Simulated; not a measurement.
# TlCl: LDA, GGA and meta-GGA on one cell, part 2 of 2

How much do pressure and electronic structure of TlCl hang on the functional? The cell is held and solved under LDA, PBEsol, r²SCAN. Some runs scale the volume too.

Several functionals; a cell built from a prototype (rocksalt type), not taken from measurement. Earlier steps stand in the parts before.

## 9. r²SCAN, PAW

Contents of input.yaml:

```yaml
crystal:
  lattice:
    - [0.0, 3.265508143, 3.265508143]
    - [3.265508143, 0.0, 3.265508143]
    - [3.265508143, 3.265508143, 0.0]
  atoms:
    - { symbol: Tl, position: [0.0, 0.0, 0.0] }
    - { symbol: Cl, position: [0.5, 0.5, 0.5] }
kpoints:
  mp_grid: { grid: [12, 12, 12] }
  band_path:
    path:
      - [0.0, 0.0, 0.0]
      - [0.5, 0.0, 0.5]
      - [0.625, 0.25, 0.625]
      - [0.375, 0.375, 0.75]
      - [0.0, 0.0, 0.0]
      - [0.5, 0.5, 0.5]
      - [0.5, 0.25, 0.75]
      - [0.5, 0.0, 0.5]
    npoints: 5
scf:
  occupations: { method: fermi_dirac, width: 0.05 }
hamiltonian:
  xc: r2scan
  pseudopotentials: { kind: paw }
output:
  forces: true
  stress: true
  eigenvalues: true
  efg: { contact_densities: true }
```

Launch:

```console
$ dft run input.yaml --threads 1 --pin off --max-ram 2048MiB --backend cpu --events-out ev --progress --plain --runs-dir out
```

The program printed:

```text
Tl: output.efg is read without spin–orbit coupling, which moves field gradients at and beside such atoms by some per cent and up to a factor of two; PAW files take it under magnetization.noncollinear and magnetization.spin_orbit
Engine: dft
Pseudopotentials: kind: paw
Pseudopotential: Tl, paw, valence charge 13, recommended cutoff 500 eV (meta_gga)
Pseudopotential: Cl, paw, valence charge 7, recommended cutoff 500 eV (meta_gga)
Functional definition: r2SCAN
  parameter k0 = 0.174
  parameter k1 = 0.065
  parameter a1 = 4.9479
  exchange = r2scan_x(k0 = k0, k1 = k1, a1 = a1)
  correlation = r2scan_c
Crystal: 2 atoms, lattice volume = 69.644 Å³
Basis set: ecut = 500 eV, 1807 PW (Γ), exchange–correlation on 144×144×144 points (64 copies of the dense FFT grid, shifted against one another)
Bands: 14, of which v1, the nominal top of the filled ones, is band 10 counted from 1 (9 counted from 0)
Symmetry: 48 space group operations
Space group: Fm-3m (ITA 225), of the structure as read, at distance tolerance 4.1e-5 Å
k-points: 72 of 1728
Non-local potential: Tl, projectors of the file, l = 0: 2, l = 1: 2, l = 2: 2, l = 3: 1
Non-local potential: Cl, projectors of the file, l = 0: 2, l = 1: 2, l = 2: 2
PAW form: soft (Blöchl's): semilocal exchange-correlation on the pseudo side does not see the compensation charge
PAW frozen core: Tl, regenerated for the run's functional (the file was generated under x = pbe(κ = 0.804, μ = 0.2195149727645171), c = pbe(β = 0.06672455060314922))
PAW frozen core: Cl, regenerated for the run's functional (the file was generated under x = pbe(κ = 0.804, μ = 0.2195149727645171), c = pbe(β = 0.06672455060314922))
PAW one-centre angular grid: Tl, 590 points (default); XC on 160 Gauss nodes
PAW one-centre angular grid: Cl, 302 points (default); XC on 160 Gauss nodes
Initial density: superposition of atomic densities (neutral atoms: chi_scale 0, normalization atom), corrected by the library's trained network
Initial wavefunctions: pseudopotential atomic-orbital guess
Functional: x = r2scan, c = r2scan; τ floored in thin density (d = 2e-4 eV/Å³)
SCF iter   1: F=—  HF=-12544.439480 eV  |F-HF|=—  |Δ(HF+E_count)|=         —  Δρ=6.09e-3  dr2=2.11e-2  dr2_τ=2.76e-3  ethr=1.77e-3  ⟨swp⟩=5.8  Hψ=5874  notcnv=0
preconditioner: auto → none  [insulator: Δε(μ)=2.866 eV  Ē_g=13.688 eV  σ=0.050 eV  W_gap=1.00  n_scr=14 (ndim 8)  ℏωp=19.9 eV  f_vac=0.085  D(μ)=0.00/eV (n_scr^D=0)  ε∞_Penn≈3.1]
SCF iter   2: F=—  HF=-12544.435640 eV  |F-HF|=—  |Δ(HF+E_count)|=   3.84e-3  Δρ=1.43e-3  dr2=1.08e-3  dr2_τ=6.24e-4  ethr=1.05e-4  ⟨swp⟩=2.2  Hψ=2540  notcnv=0
SCF iter   3: F=—  HF=-12544.435747 eV  |F-HF|=—  |Δ(HF+E_count)|=   1.08e-4  Δρ=7.04e-4  dr2=1.72e-4  dr2_τ=1.65e-5  ethr=5.41e-6  ⟨swp⟩=2.3  Hψ=1339  notcnv=0
SCF iter   4: F=—  HF=-12544.435784 eV  |F-HF|=—  |Δ(HF+E_count)|=   3.63e-5  Δρ=1.76e-4  dr2=1.89e-5  dr2_τ=3.85e-6  ethr=8.59e-7  ⟨swp⟩=2.1  Hψ=1336  notcnv=0
SCF iter   5: F=—  HF=-12544.435785 eV  |F-HF|=—  |Δ(HF+E_count)|=   1.72e-6  Δρ=3.15e-5  dr2=3.18e-7  dr2_τ=2.06e-8  ethr=9.44e-8  ⟨swp⟩=2.3  Hψ=1503  notcnv=0
SCF iter   6: F=-12544.435786 eV  HF=-12544.435786 eV  |F-HF|=5.75e-10  |Δ(HF+E_count)|=   3.80e-7  Δρ=2.25e-6  dr2=4.99e-9  dr2_τ=6.32e-10  ethr=5.00e-10  ⟨swp⟩=6.8  Hψ=5292  notcnv=0
SCF 1 converged in 6 iterations: F = -12544.435786 eV  dr2 = 4.99e-9
NSCF: frozen V_eff on 36 k-points
SCF converged after 6 iterations
Free energy (F): -12544.435786 eV
Harris-Foulkes:  -12544.435786 eV  (|F-HF|=5.75e-10)
Internal energy: -12544.435786 eV  (E = F + TS)
E sigma→0 (E₀):  -12544.435786 eV
Fermi energy:    4.331439 eV
--- Per-component energies (eV) ---
  E_band       = -89.040811
  E_kinetic    = 491.904065
  E_local      = -1384.767414  (includes V_loc(G=0)·N_el)
  E_nonlocal   = 346.523377
  E_hartree    = 500.025203
  E_xc         = -323.074122
  E_vxc        = -291.780283  (∫ρ·V_xc dr)
  E_paw        = -10855.455486  (= ΣΔE_a)
  E_vpaw       = -270.388005  (= ΣTr[D̂ρ^β])
  E_aug_tail   = 0.000054  (compensation charges beyond the density's cutoff)
  E_vtau       = 19.418431  (kinetic-family band-sum trace: ∫τ·v_τ [+ j·A + Jᵃ·Aᵃ] dr)
  E_ewald      = -1320.494817
  E_core_change = 0.903354  (= ΣΔE_core)
  E_smearing   = -0.000000  (= −TS)
  E_closure    = -0.000000  (closes the sum)
  Σ components = -12544.435786   (vs F -12544.435786, Δ=0.00e0)
--- Forces (eV/Å), atoms counted from 1 ---
  atom   1  Tl    -0.00000000     0.00000000     0.00000000
  atom   2  Cl     0.00000000    -0.00000000    -0.00000000
  max |Σ_I F_I| component: 1.28e-29 eV/Å
--- Stress (GPa, compression-positive) ---
       -0.869828      -0.000000       0.000000
       -0.000000      -0.869828      -0.000000
        0.000000       0.000000      -0.869828
  P = ⅓ Tr σ = -0.8698 GPa (-8.698 kbar)
--- PAW observables at the nuclei: V_zz in 10²¹ V/m², potentials from the cell's mean, atoms counted from 1 ---
  atom   1  Tl V_zz =    +0.000000   η = 0.0000   by run symmetry: forbidden
            electrostatic potential = -17128.233345 V   contact ρ = 15277548.186898 e/Å³
  atom   2  Cl V_zz =    -0.000000   η = 0.0000   by run symmetry: forbidden
            electrostatic potential = -1775.032191 V   contact ρ = 24061.994325 e/Å³
--- Band table (eV; the first three rows and the last of 72) ---
  k-point 0: bands = ["-11.3328", "-7.1685", "-7.1685", "-7.1685", "-7.1368", "-7.1368", "-0.9706", "1.1651", "1.1651", "1.1651", "10.1918", "10.1918", "10.1918", "12.3375"]
  k-point 1: bands = ["-11.3237", "-7.1685", "-7.1670", "-7.1670", "-7.1383", "-7.1383", "-1.0662", "1.1735", "1.1735", "1.2939", "9.5570", "9.9656", "9.9656", "12.1584"]
  k-point 2: bands = ["-11.2985", "-7.1683", "-7.1644", "-7.1644", "-7.1409", "-7.1409", "-1.2886", "1.1970", "1.1970", "1.6142", "8.4681", "9.4740", "9.4740", "11.9229"]
  k-point 71: bands = ["-11.1964", "-7.1568", "-7.1568", "-7.1435", "-7.1213", "-7.0616", "-1.0876", "0.3967", "0.3967", "2.0071", "7.7854", "8.2802", "8.2802", "13.1137"]
```

Wall time 14 s (1 thread, shared host).

Read from it: pressure -0.87 GPa; gap 2.87 eV, direct at L.

## 10. Functionals side by side

| run | pressure (GPa) | gap on the k mesh (eV) | SCF cycles, all passes |
| --- | --- | --- | --- |
| LDA, LAPW | -3.11 | 2.30 | 7 |
| LDA, PAW | -3.12 | 2.30 | 6 |
| LDA, LAPW, volume × 0.96 | -2.55 | 2.17 | 7 |
| LDA, PAW, volume × 0.96 | -2.56 | 2.17 | 6 |
| PBEsol, LAPW | -1.69 | 2.42 | 7 |
| PBEsol, PAW | -1.70 | 2.42 | 6 |
| r²SCAN, LAPW | -0.87 | 2.87 | 7 |
| r²SCAN, PAW | -0.87 | 2.87 | 6 |

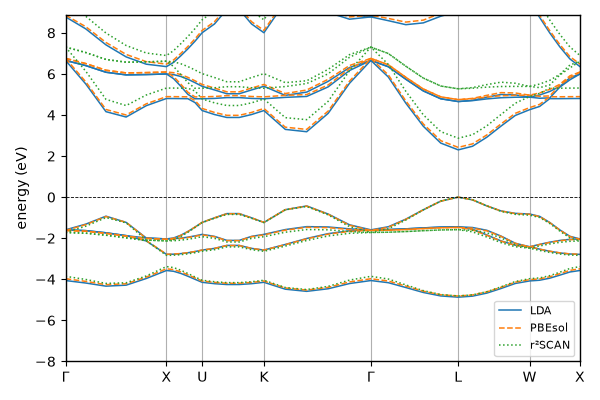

The leg U–K joins two equivalent points. Bands of 3 runs (LDA; PBEsol; r²SCAN) drawn together, counted from each run's valence-band top.

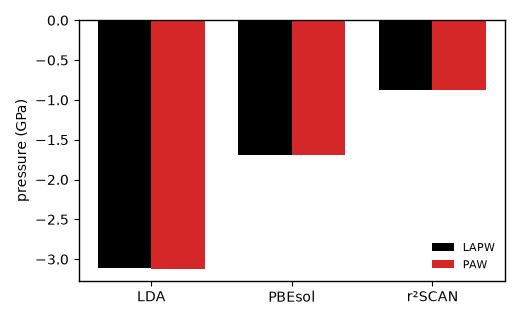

Pressure at the given cell by functional.

## 11. What came out

What follows sums up all 2 parts.

| quantity | value |
| --- | --- |
| pressure, LDA (LAPW) | -3.11 GPa |
| pressure, PBEsol (LAPW) | -1.69 GPa |
| pressure, r²SCAN (LAPW) | -0.87 GPa |
| pressure, LDA, LAPW, volume × 0.96 | -2.55 GPa |
| gap, LDA | 2.30 eV |
| gap, PBEsol | 2.42 eV |
| gap, r²SCAN | 2.87 eV |

In words: LAPW pressures run LDA (-3.1 GPa) < PBEsol (-1.7 GPa) < r²SCAN (-0.9 GPa); a lower pressure means a smaller equilibrium volume. Gaps: LDA 2.30, PBEsol 2.42, r²SCAN 2.87 eV. These are Kohn-Sham gaps without spin-orbit coupling, though the cell holds Tl, where it can shift gaps by tenths of an eV. Over the pairs set side by side here (LDA, LDA, PBEsol, r²SCAN), PAW stays within 0.01 GPa of LAPW. Spin-orbit coupling is left out, though the cell holds Tl; in elements this heavy it can shift bands and gaps by tenths of an eV.
